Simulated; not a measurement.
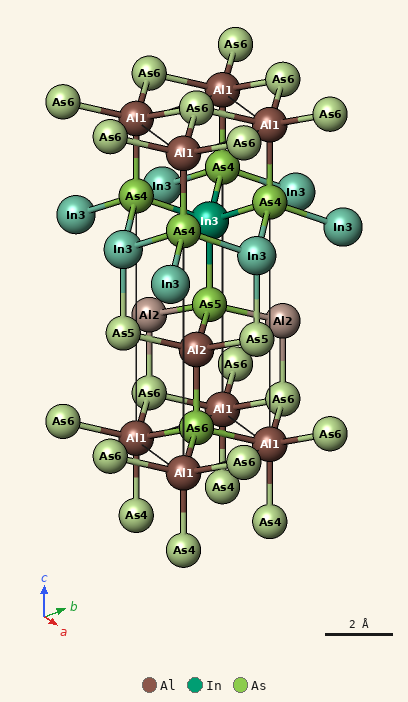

Fig. 1: The input geometry of run 1 (ball-and-stick view of the cell of the calculation, seen slightly off an axis; neighbours outside the cell are drawn fainter; atoms are numbered from 1 in the order of the input). Near neighbours in the crystal (not all of them lie inside the picture): Al has 4 As at 2.42 to 2.47 Å; In has 4 As at 2.56 to 2.61 Å; As has 1 Al at 2.42 Å and 3 In at 2.56 Å; As has 3 Al at 2.47 Å and 1 In at 2.61 Å; As has 4 Al at 2.44 to 2.47 Å.

**What a change does: single-point calculation on Al2InAs3**

System: Al2InAs3 (6 atoms in the cell).
Method of run 1: DFT, PBE, plane waves, PAW, no spin polarisation.

The structure was made by a generator, so it may or may not be a known phase. Text and figures count atoms from 1; the logs count them from 0 in places.

## Input, run 1
```yaml
crystal:
  lattice:
    - [4.0695290555, 0.0, 0.0]
    - [-2.0347645278, 3.5243155435, 0.0]
    - [0.0, 0.0, 9.9871503985]
  atoms:
    - { symbol: Al, position: [0.0, 0.0, 0.0075472828] }
    - { symbol: Al, position: [0.6666666667, 0.3333333333, 0.3274148202] }
    - { symbol: In, position: [0.3333333333, 0.6666666667, 0.663834222] }
    - { symbol: As, position: [0.0, 0.0, 0.7655960436] }
    - { symbol: As, position: [0.3333333333, 0.6666666667, 0.4024042358] }
    - { symbol: As, position: [0.6666666667, 0.3333333333, 0.0832033955] }
basis:
  ecutwfc: 420
  precision: f64
kpoints:
  mp_grid: { grid: [6, 6, 4] }
hamiltonian:
  xc: pbe
scf:
  occupations: { method: gaussian, width: 0.02 }
  eigensolver: { kind: davidson }
output:
  forces: true
  eigenvalues: true
  stress: true
```

Launched with:
```bash
dft run input.yaml --threads 4 --pin off --max-ram 8192MiB --backend cpu --events-out ev --progress --plain --runs-dir out
```

Hardware: 4 threads of Arm Neoverse V1, 24 GiB of memory available, shared host.

## Output, shortened to warnings, some set-up lines, iterations and results (run 1)
```
Basis set: ecut = 420 eV, 2793 PW (Γ), exchange–correlation on 60×60×144 points (8 copies of the dense FFT grid, shifted against one another)
Symmetry: 6 space group operations
k-points: 24 of 144 (time reversal used)
Initial density: superposition of atomic densities (neutral atoms: chi_scale 0, normalization atom), corrected by the library's trained network
[...]
SCF iter   1: F=—  HF=-21243.416766 eV  |F-HF|=—  |Δ(HF+E_count)|=         —  Δρ=1.90e-3  dr2=3.06e-2  ethr=1.77e-3  ⟨swp⟩=11.5  Hψ=4187  notcnv=1
SCF iter   2: F=—  HF=-21243.411303 eV  |F-HF|=—  |Δ(HF+E_count)|=   5.46e-3  Δρ=8.92e-4  dr2=3.07e-3  ethr=4.79e-5  ⟨swp⟩=6.0  Hψ=2423  notcnv=0  defer=63
SCF iter   3: F=—  HF=-21243.410755 eV  |F-HF|=—  |Δ(HF+E_count)|=   5.48e-4  Δρ=3.89e-4  dr2=4.24e-4  ethr=4.79e-6  ⟨swp⟩=5.0  Hψ=2393  notcnv=0  defer=19
SCF iter   4: F=—  HF=-21243.410739 eV  |F-HF|=—  |Δ(HF+E_count)|=   1.58e-5  Δρ=1.65e-4  dr2=5.30e-5  ethr=6.63e-7  ⟨swp⟩=4.0  Hψ=2327  notcnv=0  defer=1
SCF iter   5: F=—  HF=-21243.410790 eV  |F-HF|=—  |Δ(HF+E_count)|=   5.05e-5  Δρ=5.28e-5  dr2=6.08e-6  ethr=8.28e-8  ⟨swp⟩=3.1  Hψ=2214  notcnv=0  defer=1
SCF iter   6: F=—  HF=-21243.410796 eV  |F-HF|=—  |Δ(HF+E_count)|=   6.44e-6  Δρ=1.91e-5  dr2=4.59e-7  ethr=6.99e-10  ⟨swp⟩=3.3  Hψ=4094  notcnv=0
SCF iter   7: F=—  HF=-21243.410797 eV  |F-HF|=—  |Δ(HF+E_count)|=   5.54e-7  Δρ=7.39e-6  dr2=9.31e-8  ethr=6.99e-10  ⟨swp⟩=4.0  Hψ=2495  notcnv=0  defer=1
SCF iter   8: F=-21243.410797 eV  HF=-21243.410797 eV  |F-HF|=2.80e-9  |Δ(HF+E_count)|=   7.06e-8  Δρ=2.60e-6  dr2=9.33e-9  ethr=1.45e-10  ⟨swp⟩=4.0  Hψ=2224  notcnv=0
SCF 1 converged in 8 iterations: F = -21243.410797 eV  dr2 = 9.33e-9
  Residual-converged pass: ⟨swp⟩=3.1  Hψ=2130  notcnv=0  max |occ|·‖R‖ = 6.6e-6 eV (tolerance 6.7e-6 eV)  dr2=1.04e-8  dr2_onsite=2.90e-9  max |Δocc| = 3.0e-278
SCF converged after 8 iterations
Free energy (F): -21243.410797 eV
Harris-Foulkes:  -21243.410797 eV  (|F-HF|=2.80e-9)
Internal energy: -21243.410797 eV  (E = F + TS)
E sigma→0 (E₀):  -21243.410797 eV
Fermi energy:    7.961628 eV
--- Per-component energies (eV) ---
  E_band       = -833.820709
  E_kinetic    = 602.285697
  E_local      = -7807.603936  (includes V_loc(G=0)·N_el)
  E_nonlocal   = -1623.114671
  E_hartree    = 4004.298178
  E_xc         = -533.507700
  E_vxc        = -396.585985  (∫ρ·V_xc dr)
  E_paw        = -10597.043958  (= ΣΔE_a)
  E_vpaw       = 382.599132  (= ΣTr[D̂ρ^β])
  E_aug_tail   = 0.000045  (compensation charges beyond the density's cutoff)
  E_ewald      = -5288.724452
  E_smearing   = -0.000000  (= −TS)
  E_closure    = -0.000000  (closes the sum)
  Σ components = -21243.410797   (vs F -21243.410797, Δ=0.00e0)
--- Forces (eV/Å), atoms counted from 1 ---
  atom   1  Al     0.00000000    -0.00000000     0.00249999
  atom   2  Al     0.00000000     0.00000000     0.00336220
  atom   3  In     0.00000000    -0.00000000     0.00150301
  atom   4  As     0.00000000    -0.00000000    -0.00242848
  atom   5  As    -0.00000000    -0.00000000    -0.00165808
  atom   6  As    -0.00000000     0.00000000    -0.00331732
  max |Σ_I F_I| component: 3.87e-5 eV/Å
--- Stress (GPa, compression-positive) ---
        4.247985      -0.000000       0.000000
       -0.000000       4.247985      -0.000000
        0.000000      -0.000000       4.266285
  P = ⅓ Tr σ = 4.2541 GPa (42.541 kbar)
```

For run 2 the input was changed thus:
```diff
-    - [4.0695290555, 0.0, 0.0]
-    - [-2.0347645278, 3.5243155435, 0.0]
-    - [0.0, 0.0, 9.9871503985]
+    - [4.2909793902, 0.0, 0.0]
+    - [-2.1454896951, 3.716097159, 0.0]
+    - [0.0, 0.0, 10.5119157528]
-    - { symbol: Al, position: [0.0, 0.0, 0.0075472828] }
-    - { symbol: Al, position: [0.6666666667, 0.3333333333, 0.3274148202] }
-    - { symbol: In, position: [0.3333333333, 0.6666666667, 0.663834222] }
-    - { symbol: As, position: [0.0, 0.0, 0.7655960436] }
-    - { symbol: As, position: [0.3333333333, 0.6666666667, 0.4024042358] }
-    - { symbol: As, position: [0.6666666667, 0.3333333333, 0.0832033955] }
+    - { symbol: Al, position: [0.0, 0.0, 0.0057907376] }
+    - { symbol: Al, position: [0.6666666667, 0.3333333333, 0.3266935738] }
+    - { symbol: In, position: [0.3333333333, 0.6666666667, 0.6666317914] }
+    - { symbol: As, position: [0.0, 0.0, 0.7641120622] }
+    - { symbol: As, position: [0.3333333333, 0.6666666667, 0.4036097225] }
+    - { symbol: As, position: [0.6666666667, 0.3333333333, 0.0831621123] }
-  precision: f64
+  dispersion: d3bjatm
-  eigensolver: { kind: davidson }
```

How does run 2 compare with run 1?

The total energies belong to different models, so their difference says nothing on which is more stable or more accurate. The gap on the mesh goes from 1.00 to 0.12 eV. The pressure goes from 4.25 to −6.26 GPa. The volume per atom goes from 23.87 to 27.94 Å³. The number of SCF iterations is the same. The plane waves at Γ go from 2793 to 3245. On the same kind of shared host run 2 took about 0.63 times as long.

## Output, shortened to warnings, some set-up lines, iterations and results (run 2)
```
Basis set: ecut = 420 eV, 3245 PW (Γ), exchange–correlation on 60×60×144 points (8 copies of the dense FFT grid, shifted against one another)
Symmetry: 6 space group operations
k-points: 24 of 144 (time reversal used)
Initial density: superposition of atomic densities (neutral atoms: chi_scale 0, normalization atom), corrected by the library's trained network
[...]
SCF iter   1: F=—  HF=-21244.864433 eV  |F-HF|=—  |Δ(HF+E_count)|=         —  Δρ=2.34e-3  dr2=3.81e-2  ethr=1.77e-3  ⟨swp⟩=7.1  Hψ=3899  notcnv=0
SCF iter   2: F=—  HF=-21244.855556 eV  |F-HF|=—  |Δ(HF+E_count)|=   8.88e-3  Δρ=1.10e-3  dr2=4.11e-3  ethr=5.95e-5  ⟨swp⟩=3.0  Hψ=1362  notcnv=0  defer=51
SCF iter   3: F=—  HF=-21244.854861 eV  |F-HF|=—  |Δ(HF+E_count)|=   6.95e-4  Δρ=4.48e-4  dr2=7.04e-4  ethr=6.42e-6  ⟨swp⟩=2.0  Hψ=1187  notcnv=0  defer=27
SCF iter   4: F=—  HF=-21244.854891 eV  |F-HF|=—  |Δ(HF+E_count)|=   3.01e-5  Δρ=1.56e-4  dr2=7.92e-5  ethr=1.10e-6  ⟨swp⟩=2.0  Hψ=1413  notcnv=0  defer=27
SCF iter   5: F=—  HF=-21244.854916 eV  |F-HF|=—  |Δ(HF+E_count)|=   2.51e-5  Δρ=6.65e-5  dr2=1.29e-5  ethr=1.24e-7  ⟨swp⟩=2.0  Hψ=1413  notcnv=0  defer=27
SCF iter   6: F=—  HF=-21244.854932 eV  |F-HF|=—  |Δ(HF+E_count)|=   1.58e-5  Δρ=2.39e-5  dr2=1.37e-6  ethr=2.01e-8  ⟨swp⟩=2.0  Hψ=1413  notcnv=0  defer=27
SCF iter   7: F=—  HF=-21244.854935 eV  |F-HF|=—  |Δ(HF+E_count)|=   3.00e-6  Δρ=7.90e-6  dr2=2.68e-7  ethr=2.13e-9  ⟨swp⟩=2.0  Hψ=1492  notcnv=0  defer=27
SCF iter   8: F=-21244.854936 eV  HF=-21244.854936 eV  |F-HF|=1.85e-8  |Δ(HF+E_count)|=   2.44e-7  Δρ=2.25e-6  dr2=1.25e-8  ethr=1.56e-10  ⟨swp⟩=8.6  Hψ=3847  notcnv=0
SCF 1 converged in 8 iterations: F = -21244.854936 eV  dr2 = 1.25e-8
SCF converged after 8 iterations
Free energy (F): -21244.854936 eV
Harris-Foulkes:  -21244.854936 eV  (|F-HF|=1.85e-8)
Internal energy: -21244.854935 eV  (E = F + TS)
E sigma→0 (E₀):  -21244.854936 eV
Entropy (-TS):   -0.000000 eV (-0.000 meV/atom)
Fermi energy:    5.635898 eV
--- Per-component energies (eV) ---
  E_band       = -934.895586
  E_kinetic    = 589.487660
  E_local      = -8260.972076  (includes V_loc(G=0)·N_el)
  E_nonlocal   = -1624.134086
  E_hartree    = 4183.236376
  E_xc         = -527.582120
  E_vxc        = -388.645795  (∫ρ·V_xc dr)
  E_paw        = -10596.413146  (= ΣΔE_a)
  E_vpaw       = 382.894325  (= ΣTr[D̂ρ^β])
  E_aug_tail   = 0.000045  (compensation charges beyond the density's cutoff)
  E_ewald      = -5006.907909
  E_disp       = -1.569680  (pairwise vdW)
  E_smearing   = -0.000000  (= −TS)
  E_closure    = -0.000000  (closes the sum)
  Σ components = -21244.854936   (vs F -21244.854936, Δ=0.00e0)
--- Forces (eV/Å), atoms counted from 1 ---
  atom   1  Al     0.00000000     0.00000000    -0.00205834
  atom   2  Al     0.00000000     0.00000000    -0.00955726
  atom   3  In     0.00000000     0.00000000    -0.00148789
  atom   4  As     0.00000000    -0.00000000     0.01132554
  atom   5  As     0.00000000    -0.00000000     0.00039123
  atom   6  As     0.00000000    -0.00000000     0.00138723
  max |Σ_I F_I| component: 5.13e-7 eV/Å
--- Stress (GPa, compression-positive) ---
       -6.248553      -0.000000      -0.000000
        0.000000      -6.248553      -0.000000
       -0.000000      -0.000000      -6.274972
  P = ⅓ Tr σ = -6.2574 GPa (-62.574 kbar)
```

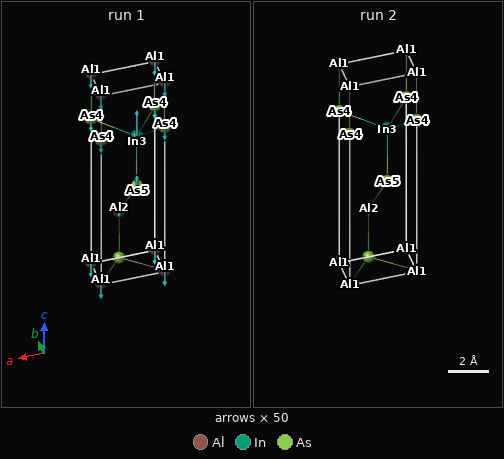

Fig. 2: The two input geometries at one scale (ball-and-stick view of the cell of the calculation, seen at an oblique angle). The teal arrows on the first give the shifts of the atoms relative to the cell, with their mean removed, magnified 50 times. The In atom moves most relative to the cell: 0.029 Å. Largest moves by element: In 0.029 Å, Al 0.018 Å, As 0.016 Å. (The mean shift of all atoms is removed.) The volume changes by +17.0 %, with a = b 4.070 → 4.291 Å (+5.4 %), c 9.987 → 10.512 Å (+5.3 %). Among the contacts that change: As–In 2.611 → 2.765 Å, Al–As 2.468 → 2.607 Å, Al–As 2.416 → 2.541 Å, As–In 2.560 → 2.681 Å.

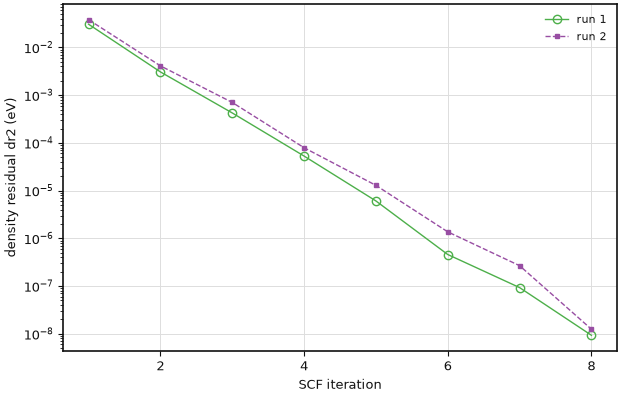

Fig. 3: Convergence of the two runs: density residual dr2 against the SCF iteration. Run 1 takes 8 iterations in all, and run 2 takes 8.

## The two runs side by side

| quantity | run 1 | run 2 |
| --- | --- | --- |
| outcome | converged | converged |
| free energy per atom (eV) | −3540.5685 | −3540.8092 |
| gap on the mesh (eV) | 1.00 | 0.12 |
| pressure (GPa) | 4.25 | −6.26 |
| volume per atom (Å³) | 23.87 | 27.94 |
| largest force (eV/Å) | 0.003 | 0.011 |
| SCF iterations | 8 | 8 |
| irreducible k-points | 24 | 24 |
| plane waves at Γ | 2793 | 3245 |
| wall time (shared host) | 7.3 s | 4.6 s |

For run 2: The cell is under a tension of 6.3 GPa at this level, so it is not at its volume of zero pressure.
